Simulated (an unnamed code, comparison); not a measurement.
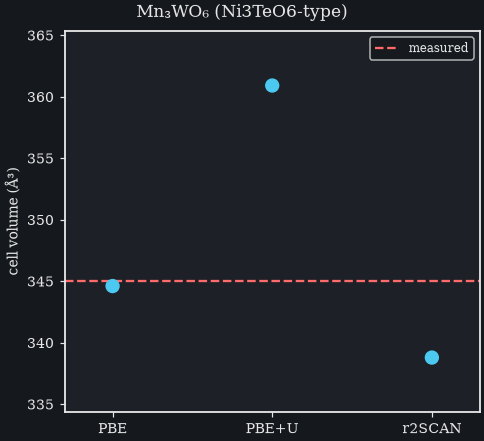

The plot gives the computed volume of the conventional cell by several levels of theory beside the measured value for Mn₃WO₆ (Ni3TeO6-type), space group R3 (No. 146).

Method: density functional and related methods for the ideal system with static nuclei, beside a published experiment (unnamed code).

```tsv
setting	value
measurement temperature	290 K
```

The measurement: combined synchrotron X-ray and neutron powder Rietveld refinement; polycrystalline, made at 8 GPa and 1673 K.

Settings: PBE: 420 eV, k mesh 4×4×4, own relaxed cell; PBE+U: 420 eV, k mesh 4×4×4, own relaxed cell; r2SCAN: 500 eV, k mesh 4×4×4, own relaxed cell.

Levels marked +U use U_eff: Mn 3.9 eV.

What is the measured value?

Answer. The measured value is 345.01 ± 0.01 Å³.

Which level comes nearest, and how far is each from the measurement?

Answer. Nearest: PBE. From nearest to farthest: PBE 344.6 (−0.1 %); r2SCAN 338.8 (−1.8 %); PBE+U 360.9 (+4.6 %) (values in Å³).

Do the levels err to one side?

Answer. The measurement lies within the span of the levels.

Note: about the measurement: high-pressure-synthesised sample with about 3.3 wt% MnWO4 impurity; about the measurement and the calculation: same conventional hexagonal cell with three formula units.

Notes kept with the whole set of runs made for this paper; some concern runs or levels that aren't shown here:
- the PBE+U run may lie on a higher electronic state than the lowest, so its differences and fits are less sure
- the PBE run may lie on a higher electronic state than the lowest, so its differences and fits are less sure
- the r2SCAN run may lie on a higher electronic state than the lowest, so its differences and fits are less sure
- Runs in an order other than the parallel one start from the cell relaxed with parallel moments.
- Several PBE runs start on purpose from the saved state of the run before and warn of a different spin seed; their moments stay within 0.005 μB of the ground state's.
- Several PBE+U runs start on purpose from the saved state of the run before and warn of a different spin seed; their moments stay within 0.005 μB of the ground state's.
- Several r2SCAN runs start on purpose from the saved state of the run before and warn of a different spin seed; their moments stay within 0.005 μB of the ground state's.
- Under +U the open shells can settle in a state that is not the lowest; the run searched for lower states on a coarse mesh only.
- the start cell is a prototype of the structure type filled with these elements, not a measured one.

Wall-clock times with 20 atoms in the input, where recorded: PBE cell relaxation, 98 s on 8 threads of Intel Xeon Platinum 8488C (Sapphire Rapids); PBE+U cell relaxation, 1.8 min on 8 threads of Intel Xeon Platinum 8259CL (Skylake/Cascade Lake); r2SCAN cell relaxation, 3.1 min on 8 threads of Arm Neoverse V1. Launch command: `dft run input.yaml --threads 8 --pin off --max-ram 22528MiB --backend cpu --events-out ev --progress --plain --runs-dir out`. The times give a sense of scale, and aren't a controlled comparison. The hosts were shared, and the unnamed code was a development build.
